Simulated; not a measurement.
**Mending a single-point calculation on KCaF3**

System: KCaF3 (Pm-3m, 5 atoms in the cell).
Method of the first run: DFT, PBEsol, plane waves, PAW, Ueff = 4 eV on F f.

Text and figures count atoms from 1; the logs count them from 0 in places.

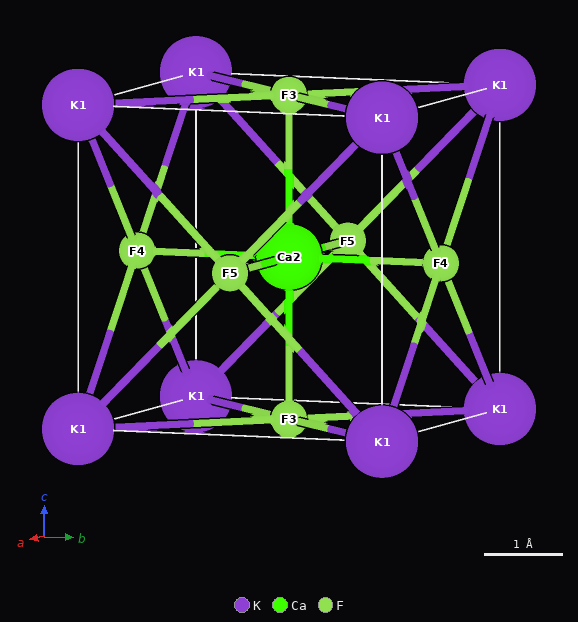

Fig. 1: The structure (ball-and-stick view of the cell of the calculation, seen slightly off an axis; atoms are numbered from 1 in the order of the input).

## Input, the first run
```yaml
crystal:
  lattice:
    - [4.2023, 0.0, 0.0]
    - [0.0, 4.2023, 0.0]
    - [0.0, 0.0, 4.2023]
  atoms:
    - { symbol: K, position: [0.0, 0.0, 0.0] }
    - { symbol: Ca, position: [0.5, 0.5, 0.5] }
    - { symbol: F, position: [0.5, 0.5, 0.0] }
    - { symbol: F, position: [0.5, 0.0, 0.5] }
    - { symbol: F, position: [0.0, 0.5, 0.5] }
basis:
  ecutwfc: 420
kpoints:
  mp_grid: { grid: [6, 6, 6] }
hamiltonian:
  xc: pbesol
  hubbard: { sites: [{ species: F, l: f, u_eff: 4.0 }] }
scf:
  occupations: { method: gaussian, width: 0.02 }
  max_iter: 50
output:
  forces: true
  eigenvalues: true
  stress: true
```

Launched with:
```bash
dft run input.yaml --threads 1 --pin off --max-ram 2560MiB --backend cpu --events-out ev --progress --plain --runs-dir out
```

Hardware: 1 thread of Intel Xeon @ 2.50GHz (Skylake/Cascade Lake), 189 GiB of memory available, shared host.

## Output (the first run)
```
Error: inconsistent input (hamiltonian.hubbard.sites[].l, hamiltonian.hubbard.sites[].shell): the file of F doesn't list 4f, and it can't be added: PBE doesn't bind the shell 4f of the free atom, whose level lies at +1.15 eV. Type an atom or ion with it (hamiltonian.pseudopotentials.projection_atoms), take another file or name another shell
```

### Diagnose this run and give a change of the input that cures it.

The input was spoiled on purpose: a U on a shell that isn't there (`hamiltonian.hubbard`). The program refused the input: “inconsistent input (hamiltonian.hubbard.sites[].l, hamiltonian.hubbard.sites[].shell): the file of F doesn't list 4f, and it can't be added: PBE doesn't bind the shell 4f of the free atom, whose level lies at +1.15 eV …”

A run of the same system that converges differs from this input as follows (lines with − go, lines with + come):
```diff
-  hubbard: { sites: [{ species: F, l: f, u_eff: 4.0 }] }
-  max_iter: 50
```

## Output, shortened to warnings, some set-up lines, iterations and results (the second run)
```
Basis set: ecut = 420 eV, 1419 PW (Γ), exchange–correlation on 60×60×60 points (8 copies of the dense FFT grid, shifted against one another)
Symmetry: 48 space group operations
k-points: 20 of 216
Initial density: superposition of atomic densities (neutral atoms: chi_scale 0, normalization atom), corrected by the library's trained network
[...]
SCF iter   1: F=—  HF=-5719.565918 eV  |F-HF|=—  |Δ(HF+E_count)|=         —  Δρ=1.27e-2  dr2=7.52e-2  ethr=1.77e-3  ⟨swp⟩=8.6  Hψ=2653  notcnv=0
SCF iter   2: F=—  HF=-5719.544606 eV  |F-HF|=—  |Δ(HF+E_count)|=   2.13e-2  Δρ=2.71e-3  dr2=2.26e-3  ethr=1.88e-4  ⟨swp⟩=2.4  Hψ=1092  notcnv=0  defer=19
SCF iter   3: F=—  HF=-5719.544091 eV  |F-HF|=—  |Δ(HF+E_count)|=   5.15e-4  Δρ=9.35e-4  dr2=4.05e-4  ethr=5.65e-6  ⟨swp⟩=2.1  Hψ=775  notcnv=0
SCF iter   4: F=—  HF=-5719.544079 eV  |F-HF|=—  |Δ(HF+E_count)|=   1.21e-5  Δρ=1.98e-4  dr2=1.70e-5  ethr=1.01e-6  ⟨swp⟩=2.1  Hψ=937  notcnv=0
SCF iter   5: F=—  HF=-5719.544328 eV  |F-HF|=—  |Δ(HF+E_count)|=   2.50e-4  Δρ=3.18e-5  dr2=4.55e-7  ethr=4.25e-8  ⟨swp⟩=2.0  Hψ=860  notcnv=0
SCF iter   6: F=-5719.544329 eV  HF=-5719.544329 eV  |F-HF|=2.36e-9  |Δ(HF+E_count)|=   4.59e-7  Δρ=5.50e-6  dr2=1.52e-8  ethr=2.50e-10  ⟨swp⟩=5.7  Hψ=2053  notcnv=0
SCF 1 converged in 6 iterations: F = -5719.544329 eV  dr2 = 1.52e-8
SCF converged after 6 iterations
Free energy (F): -5719.544329 eV
Harris-Foulkes:  -5719.544329 eV  (|F-HF|=2.36e-9)
Internal energy: -5719.544329 eV  (E = F + TS)
E sigma→0 (E₀):  -5719.544329 eV
Fermi energy:    6.042115 eV
--- Per-component energies (eV) ---
  E_band       = -298.076143
  E_kinetic    = 1160.872330
  E_local      = -2996.626842  (includes V_loc(G=0)·N_el)
  E_nonlocal   = 300.494571
  E_hartree    = 1086.977219
  E_xc         = -509.541180
  E_vxc        = -644.004334  (∫ρ·V_xc dr)
  E_paw        = -2180.595358  (= ΣΔE_a)
  E_vpaw       = -292.773844  (= ΣTr[D̂ρ^β])
  E_aug_tail   = 0.006093  (compensation charges beyond the density's cutoff)
  E_ewald      = -2581.485170
  E_core_change = 0.354007  (= ΣΔE_core)
  E_smearing   = -0.000000  (= −TS)
  E_closure    = 0.000000  (closes the sum)
  Σ components = -5719.544329   (vs F -5719.544329, Δ=0.00e0)
--- Forces (eV/Å), atoms counted from 1 ---
  atom   1  K     -0.00000000    -0.00000000    -0.00000000
  atom   2  Ca     0.00000000     0.00000000     0.00000000
  atom   3  F     -0.00000000    -0.00000000     0.00000000
  atom   4  F     -0.00000000    -0.00000000    -0.00000000
  atom   5  F      0.00000000     0.00000000    -0.00000000
  max |Σ_I F_I| component: 3.51e-29 eV/Å
--- Stress (GPa, compression-positive) ---
       10.415102      -0.000000       0.000000
       -0.000000      10.415102       0.000000
        0.000000       0.000000      10.415102
  P = ⅓ Tr σ = 10.4151 GPa (104.151 kbar)
```

## The two runs side by side

| quantity | the first run | the second run |
| --- | --- | --- |
| outcome | refused | converged |
| free energy per atom (eV) | – | −1143.9089 |
| gap on the mesh (eV) | – | 6.94 |
| pressure (GPa) | – | 10.42 |
| volume per atom (Å³) | – | 14.84 |
| largest force (eV/Å) | – | 0.000 |
| SCF iterations | – | 6 |
| irreducible k-points | – | 20 |
| plane waves at Γ | – | 1419 |

Notes on the second run: The cell is under a pressure of 10.4 GPa at this level, so it is not at its equilibrium volume.
